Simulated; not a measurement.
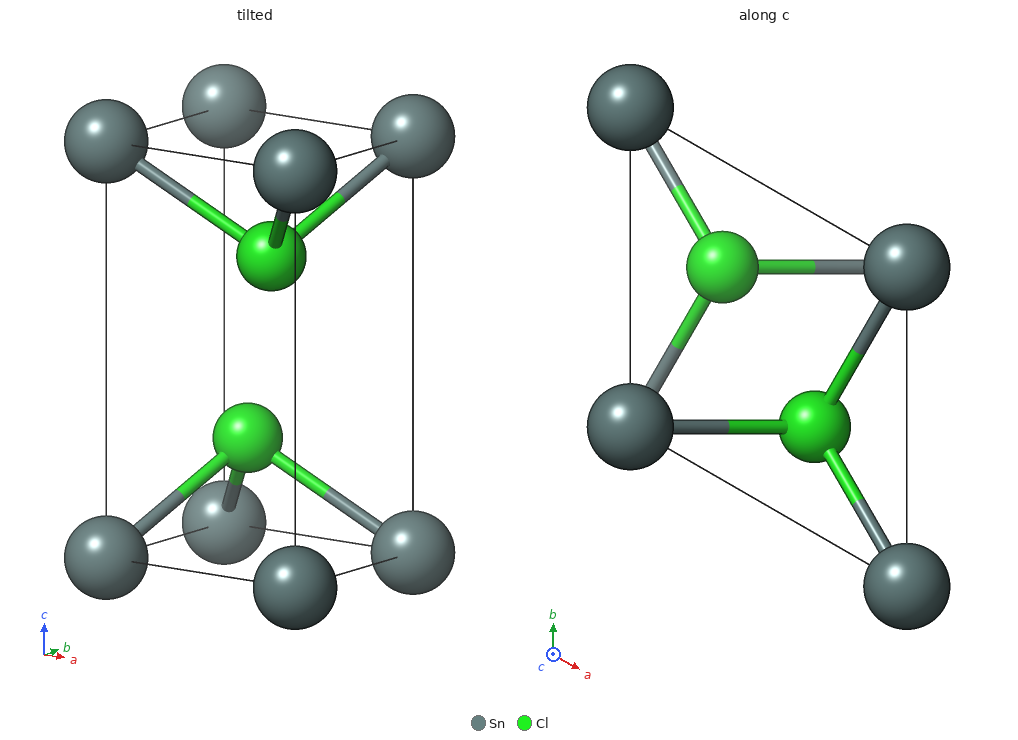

The crystal in a ball-and-stick representation, seen slightly off an axis and along the c axis. Thin lines show the conventional unit cell, with boundary atoms drawn in all their periodic places.

SnCl2, cadmium iodide (CdI₂, 1T) type, space group P-3m1 (No. 164), a = 4.256 Å, b = 4.256 Å, c = 5.769 Å, α = 90.00°, β = 90.00°, γ = 120.00°. The cell started as a structure type filled with these elements by a generator (whether the compound takes this form wasn't checked). The cell was then strained or its atoms displaced on purpose. A calculation with the program used it as input.

This one geometry was computed with an electronic-structure code (DFT, plane waves, PAW) at three levels of theory: r2SCAN, HSE06 and PBE.

### How does the band gap change with the level of theory?

PBE: a gap of 2.05 eV, indirect; r2SCAN: a gap of 2.30 eV, indirect; HSE06: a gap of 2.86 eV, indirect.

### Collect the results in a table.

| level | cutoff (eV) | k-mesh of the run's cell | gap (eV) | pressure (GPa) |
| --- | --- | --- | --- | --- |
| r2SCAN | 500 | 12×12×4 | 2.30 | 0.4 |
| HSE06 | 420 | 6×6×4 | 2.86 | 0.7 |
| PBE | 420 | 12×12×4 | 2.05 | 1.4 |

Gaps are taken on the k-mesh, the band path or extra points of each run.

Wall-clock times with 3 atoms in the input: PBE single point, 4.3 s; r2SCAN single point, 9.6 s; HSE06 single point, 92 s. They ran on 4 threads (processor not recorded). Launch command: `dft run input.yaml --threads 4 --pin off --max-ram 3686MiB --backend cpu --events-out ev --progress --plain --runs-dir out`. Each time covers all that its run computed. The program was a development build.
